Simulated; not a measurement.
## Geometry relaxation, with input and output: Al3InAs4

Al3InAs4 (8 atoms in the cell), computed with DFT PBE, scalar-relativistic, plane waves, PAW, no spin polarisation.

The structure was made by a generator, so it may or may not be a known phase.

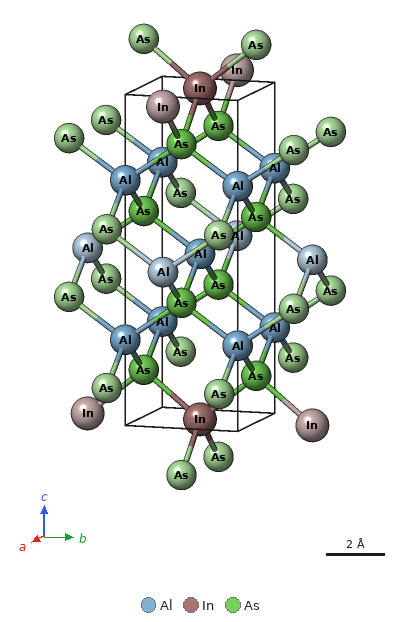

Figure 1. The starting structure (ball-and-stick view of the cell of the calculation, seen slightly off an axis; neighbours outside the cell are drawn fainter). An atom can appear more than once, as a periodic image. Near neighbours in the periodic cell (some may lie outside the picture): Al has 4 As at 2.48 to 2.50 Å; In has 4 As at 2.64 Å; As has 4 Al at 2.50 Å; As has 2 Al at 2.48 Å and 2 In at 2.64 Å.

### The input
```yaml
crystal:
  lattice:
    - [4.1252189, 0.0, 0.0]
    - [0.0, 4.1252189, 0.0]
    - [0.0, 0.0, 11.6931018]
  atoms:
    - { symbol: Al, position: [0.0, 0.0, 0.740834] }
    - { symbol: Al, position: [0.5, 0.5, 0.5] }
    - { symbol: Al, position: [0.0, 0.0, 0.259166] }
    - { symbol: In, position: [0.5, 0.5, 0.0] }
    - { symbol: As, position: [0.5, 0.0, 0.620384] }
    - { symbol: As, position: [0.0, 0.5, 0.379616] }
    - { symbol: As, position: [0.5, 0.0, 0.140723] }
    - { symbol: As, position: [0.0, 0.5, 0.859277] }
basis:
  ecutwfc: 420
kpoints:
  mp_grid: { grid: [8, 8, 4] }
hamiltonian:
  xc: pbe
scf:
  occupations: { method: gaussian, width: 0.02 }
output:
  forces: true
  stress: true
  eigenvalues: true
  write_density: true
  write_potential: true
  elf: true
  volumetric_format: npy
relax:
  adjacent_minimum: "off"
  f_tol: 0.01
  max_steps: 80
  cell: { stress_tol: 0.05 }
```

Launch command:
```bash
dft run input.yaml --threads 4 --pin off --max-ram 8192MiB --backend cpu --events-out ev --progress --plain --runs-dir out
```

### Output
```
Engine: dft, x86_64-unknown-linux-gnu
Pseudopotentials: kind: paw
Pseudopotential: Al, paw, valence charge 3, recommended cutoff 420 eV (normal), Al.paw
Pseudopotential: In, paw, valence charge 13, recommended cutoff 420 eV (normal), In.paw
Pseudopotential: As, paw, valence charge 15, recommended cutoff 420 eV (normal), As.paw
Functional definition: PBE
  parameter kappa = 0.804
  parameter beta = 0.06672455060314922
  exchange = pbe_x(kappa = kappa, mu = beta*pi^2/3)
  correlation = pbe_c(beta = beta)
Crystal: 8 atoms, lattice volume = 198.987 Å³
Basis set: ecut = 420 eV, 3887 PW (Γ), exchange–correlation on 60×60×160 points (8 copies of the dense FFT grid, shifted against one another)
Bands: 50, of which v1, the nominal top of the filled ones, is band 41 counted from 1 (40 counted from 0)
Symmetry: 8 space group operations
Space group: P-4m2 (ITA 115), of the structure as read, at distance tolerance 5.8e-5 Å
k-points: 45 of 256 (time reversal used)
Non-local potential: Al, projectors of the file, l = 0: 2, l = 1: 2, l = 2: 1
Non-local potential: In, projectors of the file, l = 0: 2, l = 1: 2, l = 2: 2, l = 3: 2
Non-local potential: As, projectors of the file, l = 0: 2, l = 1: 2, l = 2: 3, l = 3: 1
PAW form: soft (Blöchl's): semilocal exchange-correlation on the pseudo side does not see the compensation charge
PAW one-centre angular grid: Al, 110 points (default); XC on 64 Gauss nodes
PAW one-centre angular grid: In, 590 points (default); XC on 64 Gauss nodes
PAW one-centre angular grid: As, 590 points (default); XC on 64 Gauss nodes
Initial density: superposition of atomic densities (neutral atoms: chi_scale 0, normalization atom), corrected by the library's trained network
Initial wavefunctions: pseudopotential atomic-orbital guess
Functional: x = pbe(κ = 0.804, μ = 0.2195149727645171), c = pbe(β = 0.06672455060314922)
SCF iter   1: F=—  HF=-26638.214508 eV  |F-HF|=—  |Δ(HF+E_count)|=         —  Δρ=1.90e-3  dr2=1.39e-2  ethr=1.77e-3  ⟨swp⟩=7.3  Hψ=9071  notcnv=0  defer=1
preconditioner: auto → Resta (q_TF=auto, 2.354 Å⁻¹)  ε∞=3.6  [insulator: Δε(μ)=1.025 eV  Ē_g=10.533 eV  σ=0.020 eV  W_gap=1.00  n_scr=48 (ndim 8)  ℏωp=17.1 eV  f_vac=0.028  D(μ)=0.00/eV (n_scr^D=0)  ε∞_Penn≈3.6]
SCF iter   2: F=—  HF=-26638.209702 eV  |F-HF|=—  |Δ(HF+E_count)|=   4.81e-3  Δρ=9.74e-4  dr2=3.48e-3  ethr=1.69e-5  ⟨swp⟩=2.1  Hψ=3806  notcnv=0  defer=153
SCF iter   3: F=—  HF=-26638.209255 eV  |F-HF|=—  |Δ(HF+E_count)|=   4.47e-4  Δρ=3.49e-4  dr2=4.66e-4  ethr=4.25e-6  ⟨swp⟩=2.0  Hψ=3291  notcnv=0  defer=153
SCF iter   4: F=—  HF=-26638.209215 eV  |F-HF|=—  |Δ(HF+E_count)|=   3.94e-5  Δρ=1.41e-4  dr2=6.18e-5  ethr=5.68e-7  ⟨swp⟩=2.0  Hψ=3546  notcnv=0  defer=153
SCF iter   5: F=—  HF=-26638.209344 eV  |F-HF|=—  |Δ(HF+E_count)|=   1.29e-4  Δρ=4.81e-5  dr2=7.24e-6  ethr=7.54e-8  ⟨swp⟩=2.2  Hψ=3243  notcnv=0  defer=153
SCF iter   6: F=—  HF=-26638.209352 eV  |F-HF|=—  |Δ(HF+E_count)|=   8.15e-6  Δρ=1.77e-5  dr2=7.71e-7  ethr=8.83e-9  ⟨swp⟩=2.0  Hψ=3942  notcnv=0  defer=153
SCF iter   7: F=-26638.209353 eV  HF=-26638.209353 eV  |F-HF|=4.24e-8  |Δ(HF+E_count)|=   9.68e-7  Δρ=5.00e-6  dr2=5.24e-8  ethr=1.22e-10  ⟨swp⟩=11.7  Hψ=16120  notcnv=0
SCF 1 converged in 7 iterations: F = -26638.209353 eV  dr2 = 5.24e-8
  greatest PAW one-centre occupation: 0.999 electrons in one spin orbital (limit 2), on the As atom at site 7 (counted from 0), in its partial waves of l = 2
relax step   1: F+E_penalty+E_count = -26638.20935305 eV  Δ(F+E_penalty+E_count) = +0.000e0 eV  max|allowed force component| = 1.070e-3 eV/Å  Δτ_max = 0.0000 Å  P = +0.002 GPa  Ω = 198.987 Å³  (7 SCF iters, dr2 threshold 1.00e-7 eV, accepted)
Initial density: handed on by an earlier stage of this run
Initial wavefunctions: pseudopotential atomic-orbital guess (no wavefunctions were taken with the density)
iter 1 solved again at ethr=2.15e-7 eV; its pass at ethr=3.10e-3 eV (dr2=1.77e-4 eV) is discarded
SCF iter   1: F=—  HF=-26638.209263 eV  |F-HF|=—  |Δ(HF+E_count)|=         —  Δρ=5.05e-6  dr2=5.89e-8  ethr=2.15e-7  ⟨swp⟩=3.0  Hψ=14197  notcnv=0
eigensolver tolerance schedule: the retry pair's looser diagonalisation over-reported the residual by 2997.87 of it (diagonalisation noise at 0.26 of the residual, at the tolerance the schedule requests for it); recorded, not acted on — ethr = c·dr2/N_el stays at c = 1.0e-1
preconditioner: auto → Resta (q_TF=auto, 2.354 Å⁻¹)  ε∞=3.6  [insulator: Δε(μ)=1.035 eV  Ē_g=10.535 eV  σ=0.020 eV  W_gap=1.00  n_scr=48 (ndim 8)  ℏωp=17.1 eV  f_vac=0.023  D(μ)=0.00/eV (n_scr^D=0)  ε∞_Penn≈3.6]
SCF iter   2: F=—  HF=-26638.209353 eV  |F-HF|=—  |Δ(HF+E_count)|=   8.98e-5  Δρ=3.21e-6  dr2=2.27e-8  ethr=7.18e-11  ⟨swp⟩=3.0  Hψ=4503  notcnv=0
SCF iter   3: F=—  HF=-26638.209353 eV  |F-HF|=—  |Δ(HF+E_count)|=   3.72e-8  Δρ=1.99e-6  dr2=8.00e-9  ethr=2.76e-11  ⟨swp⟩=2.0  Hψ=2883  notcnv=0
SCF iter   4: F=—  HF=-26638.209353 eV  |F-HF|=—  |Δ(HF+E_count)|=   3.09e-8  Δρ=4.88e-7  dr2=1.11e-9  ethr=9.76e-12  ⟨swp⟩=2.0  Hψ=2970  notcnv=0
SCF iter   5: F=—  HF=-26638.209353 eV  |F-HF|=—  |Δ(HF+E_count)|=   1.92e-9  Δρ=1.72e-7  dr2=1.05e-10  ethr=1.36e-12  ⟨swp⟩=2.0  Hψ=2964  notcnv=0
SCF iter   6: F=-26638.209353 eV  HF=-26638.209353 eV  |F-HF|=1.46e-11  |Δ(HF+E_count)|=  8.73e-11  Δρ=5.37e-8  dr2=7.17e-12  ethr=1.00e-12  ⟨swp⟩=6.1  Hψ=9385  notcnv=0
SCF 2 converged in 6 iterations: F = -26638.209353 eV  dr2 = 7.17e-12
relax step   2: F+E_penalty+E_count = -26638.20935312 eV  Δ(F+E_penalty+E_count) = -6.946e-8 eV  max|allowed force component| = 1.097e-3 eV/Å  Δτ_max = 0.0000 Å  P = +0.002 GPa  Ω = 198.987 Å³  stress off target by 7.17e-3 GPa  SCF on the basis re-selected at this cell (its energy is not comparable with the rows above)  (6 SCF iters)
```

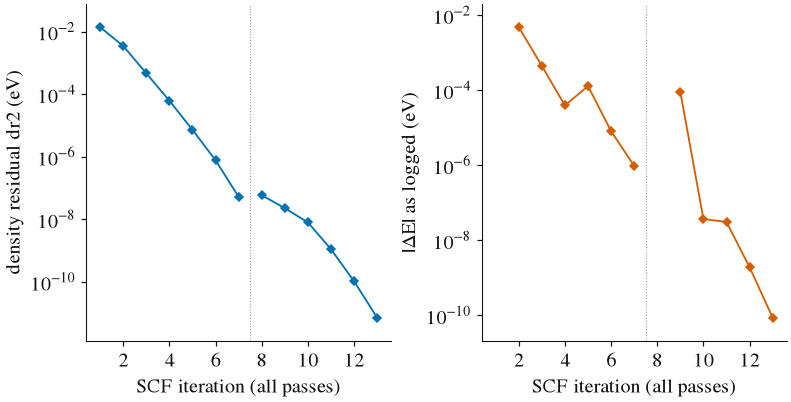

Figure 2. Convergence of the self-consistent field: density residual dr2 and size of the energy change against the SCF iteration. The dotted lines part the SCF passes of the relaxation: geometry steps, rejected trials and re-solves on a re-selected basis. The passes take 7 and 6 iterations.

```
basis re-selected at this cell: Δ(F+E_penalty+E_count) = -6.946e-8 eV, ΔP = +0.000 GPa vs the last step (what re-selecting the basis moved, of the pressure what is left beyond the Pulay correction that the steps carried, after the strain that the cell walked since its last selection, with what the two solves' SCF thresholds leave and, on support functions, any second-order correction that the steps lacked; it is no measure of the basis error at this ecutwfc). This SCF's stress stands 7.17e-3 GPa from its target on what of the cell is left free (relax.cell.stress_tol is 5.00e-2 GPa) and its largest allowed force component is 1.10e-3 eV/Å (relax.f_tol is 1.00e-2 eV/Å): within both
SCF converged after 6 iterations
Free energy (F): -26638.209353 eV
Harris-Foulkes:  -26638.209353 eV  (|F-HF|=1.46e-11)
Internal energy: -26638.209353 eV  (E = F + TS)
E sigma→0 (E₀):  -26638.209353 eV
Fermi energy:    6.929924 eV
--- Per-component energies (eV) ---
  E_band       = -1147.469004
  E_kinetic    = 722.698001
  E_local      = -10085.100200  (includes V_loc(G=0)·N_el)
  E_nonlocal   = -2283.557442
  E_hartree    = 5194.734713
  E_xc         = -649.734031
  E_vxc        = -501.189499  (∫ρ·V_xc dr)
  E_paw        = -12899.873559  (= ΣΔE_a)
  E_vpaw       = 610.210465  (= ΣTr[D̂ρ^β])
  E_aug_tail   = 0.000055  (compensation charges beyond the density's cutoff)
  E_ewald      = -6637.376890
  E_smearing   = -0.000000  (= −TS)
  E_closure    = 0.000000  (closes the sum)
  Σ components = -26638.209353   (vs F -26638.209353, Δ=0.00e0)
--- Forces (eV/Å), atoms counted from 1 ---
  atom   1  Al    -0.00000000     0.00000000    -0.00028412
  atom   2  Al    -0.00000000     0.00000000     0.00000000
  atom   3  Al    -0.00000000     0.00000000     0.00028412
  atom   4  In    -0.00000000     0.00000000     0.00000000
  atom   5  As     0.00000000     0.00000000     0.00031798
  atom   6  As     0.00000000     0.00000000    -0.00031798
  atom   7  As     0.00000000     0.00000000     0.00109662
  atom   8  As     0.00000000     0.00000000    -0.00109662
  max |Σ_I F_I| component: 5.75e-18 eV/Å
--- Stress (GPa, compression-positive) ---
       -0.000846       0.000000      -0.000000
        0.000000      -0.000846       0.000000
       -0.000000       0.000000       0.007167
  P = ⅓ Tr σ = 0.0018 GPa (0.018 kbar)
--- Band table (eV; the first three rows and the last of 45) ---
  k-point 0: bands = ["-28.2168", "-28.2168", "-28.2119", "-28.2118", "-28.2004", "-28.2004", "-28.1936", "-28.1935", "-28.1935", "-28.1934", "-28.1528", "-28.1525", "-28.1487", "-28.1487", "-28.1479", "-28.1479", "-28.1431", "-28.1427", "-28.1400", "-28.1397", "-7.7940", "-7.6509", "-7.6509", "-7.5897", "-7.5799", "-5.2924", "-4.5818", "-4.5226", "-3.4551", "0.9292", "2.8614", "3.2119", "4.1510", "4.1510", "4.8698", "4.8698", "5.2131", "5.2131", "6.2401", "6.4126", "6.4126", "7.4470", "7.8914", "8.4730", "8.7642", "9.0432", "9.6750", "10.0112", "10.5043", "10.5043"]
  k-point 1: bands = ["-28.2168", "-28.2168", "-28.2119", "-28.2117", "-28.2004", "-28.2004", "-28.1936", "-28.1935", "-28.1935", "-28.1934", "-28.1528", "-28.1525", "-28.1487", "-28.1487", "-28.1479", "-28.1479", "-28.1431", "-28.1427", "-28.1400", "-28.1397", "-7.7941", "-7.6509", "-7.6509", "-7.5897", "-7.5799", "-5.2450", "-4.8572", "-4.1986", "-3.5653", "1.0877", "2.2639", "3.8923", "4.1904", "4.1904", "4.6826", "4.6826", "5.4597", "5.4597", "5.6767", "6.2889", "6.2889", "7.8416", "8.0963", "8.4220", "8.6920", "9.2489", "9.5445", "9.8135", "10.3529", "10.7129"]
  k-point 2: bands = ["-28.2168", "-28.2168", "-28.2119", "-28.2117", "-28.2004", "-28.2004", "-28.1936", "-28.1935", "-28.1935", "-28.1934", "-28.1528", "-28.1525", "-28.1487", "-28.1487", "-28.1479", "-28.1479", "-28.1431", "-28.1427", "-28.1400", "-28.1397", "-7.7941", "-7.6509", "-7.6509", "-7.5897", "-7.5799", "-5.1392", "-5.0505", "-3.8499", "-3.8407", "1.3798", "1.7869", "4.2498", "4.2498", "4.5394", "4.5394", "4.6680", "4.8925", "5.7114", "5.7114", "6.0969", "6.0969", "7.9415", "8.2744", "8.6892", "8.8348", "9.1648", "9.3117", "9.7854", "10.0419", "11.2220"]
  k-point 44: bands = ["-28.2171", "-28.2167", "-28.2110", "-28.2110", "-28.2009", "-28.2005", "-28.1938", "-28.1938", "-28.1925", "-28.1925", "-28.1511", "-28.1511", "-28.1493", "-28.1490", "-28.1481", "-28.1480", "-28.1433", "-28.1433", "-28.1393", "-28.1393", "-7.7580", "-7.7580", "-7.6229", "-7.6099", "-7.5598", "-3.5633", "-3.5633", "-3.3050", "-3.3050", "1.0193", "1.0683", "1.1268", "1.1479", "3.6349", "3.7199", "3.8784", "3.8784", "3.8865", "3.9241", "3.9746", "3.9746", "8.8089", "8.8089", "8.9467", "8.9467", "9.0150", "9.6041", "9.6925", "10.0205", "13.8253"]
--- Relaxed structure (1 steps of the walk, 1 accepted, 1 SCFs on fresh bases) ---
  F+E_penalty+E_count = -26638.20935312 eV   max|allowed force component| = 1.097e-3 eV/Å   (the final SCF, on the basis selected at the relaxed cell)
  cell:  # Å, volume = 198.9866 Å³
    - [4.1252189, 0.0, 0.0]
    - [0.0, 4.1252189, 0.0]
    - [0.0, 0.0, 11.6931018]
  atoms:
    - { symbol: Al, position: [0.0, 0.0, 0.740834] }
    - { symbol: Al, position: [0.5, 0.5, 0.5] }
    - { symbol: Al, position: [0.0, 0.0, 0.259166] }
    - { symbol: In, position: [0.5, 0.5, 0.0] }
    - { symbol: As, position: [0.5, 0.0, 0.620384] }
    - { symbol: As, position: [0.0, 0.5, 0.379616] }
    - { symbol: As, position: [0.5, 0.0, 0.140723] }
    - { symbol: As, position: [0.0, 0.5, 0.8592770000000001] }
```

### Trajectory as extended XYZ (Å, eV, eV/Å), 2 frames, from step=1 to step=2
```
8
Lattice="4.1252 0.0000 0.0000 0.0000 4.1252 0.0000 0.0000 0.0000 11.6931" Properties=species:S:1:pos:R:3:forces:R:3 step=1 energy=-26638.20935 pressure_GPa=0.00
Al    0.0000    0.0000    8.6626    0.0000   0.0000  -0.0002
Al    2.0626    2.0626    5.8466    0.0000   0.0000   0.0000
Al    0.0000    0.0000    3.0305    0.0000   0.0000   0.0002
In    2.0626    2.0626    0.0000    0.0000   0.0000   0.0000
As    2.0626    0.0000    7.2542    0.0000   0.0000   0.0003
As    0.0000    2.0626    4.4389    0.0000   0.0000  -0.0003
As    2.0626    0.0000    1.6455    0.0000   0.0000   0.0011
As    0.0000    2.0626   10.0476    0.0000   0.0000  -0.0011
8
Lattice="4.1252 0.0000 0.0000 0.0000 4.1252 0.0000 0.0000 0.0000 11.6931" Properties=species:S:1:pos:R:3:forces:R:3 step=2 energy=-26638.20935 pressure_GPa=0.00
Al    0.0000    0.0000    8.6626    0.0000   0.0000  -0.0003
Al    2.0626    2.0626    5.8466    0.0000   0.0000   0.0000
Al    0.0000    0.0000    3.0305    0.0000   0.0000   0.0003
In    2.0626    2.0626    0.0000    0.0000   0.0000   0.0000
As    2.0626    0.0000    7.2542    0.0000   0.0000   0.0003
As    0.0000    2.0626    4.4389    0.0000   0.0000  -0.0003
As    2.0626    0.0000    1.6455    0.0000   0.0000   0.0011
As    0.0000    2.0626   10.0476    0.0000   0.0000  -0.0011
```

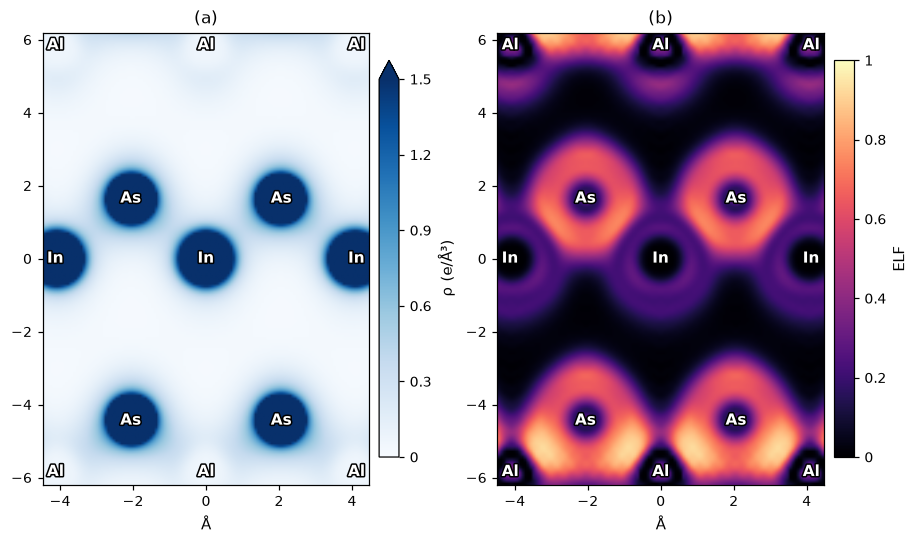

Figure 3. (a) valence pseudo-density; (b) electron localisation function on the (100) plane of the conventional cell. In–As (2.64 Å): ρ is about 0.41 e/Å³ halfway; the ELF peaks at about 0.75 between the atoms (localised, shared-pair bonding). Away from the nuclei the density in this plane falls to 0.01 e/Å³ at its lowest. Core electrons are frozen (PAW), so the fields are smoothed inside the atomic spheres.

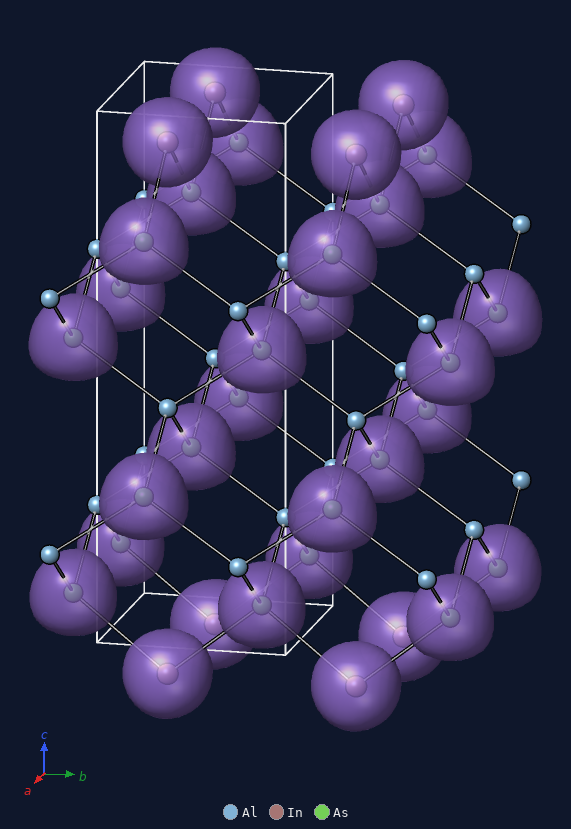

Figure 4. Isosurface of the valence electron density at 0.6 e/Å³ (purple), seen slightly off an axis. Sticks mark near contacts. The outline is the cell set on symmetry axes. At this value the density breaks into separate islands; it holds about 70 % of the electrons treated as valence (semicore included). It is pinched off along the Al–As (2.48 Å) and In–As (2.64 Å) contacts. On the grid the lowest density along these lines, outside the cores, is 0.34 e/Å³ (Al–As, 2.48 Å) and 0.4 e/Å³ (In–As, 2.64 Å).

### Summary

```tsv
quantity	value
outcome	converged
space group (tolerance 0.01 Å)	P-4m2 (115)
electrons treated	82
free energy	−26638.2094 eV
Fermi energy	6.930 eV
gap on the k-point mesh	1.03 eV
pressure	0.00 GPa
final volume	198.99 Å³
largest force (length of the vector) at the end	0.001 eV/Å
final cell	a = 4.125 Å, b = 4.125 Å, c = 11.693 Å, α = 90.00°, β = 90.00°, γ = 90.00°
hardware	4 threads of Intel Xeon @ 2.90GHz (Ice Lake), 64 GiB of memory available, shared host
wall time	17 s (CPU time 66 s)
peak memory	0.76 GiB
```
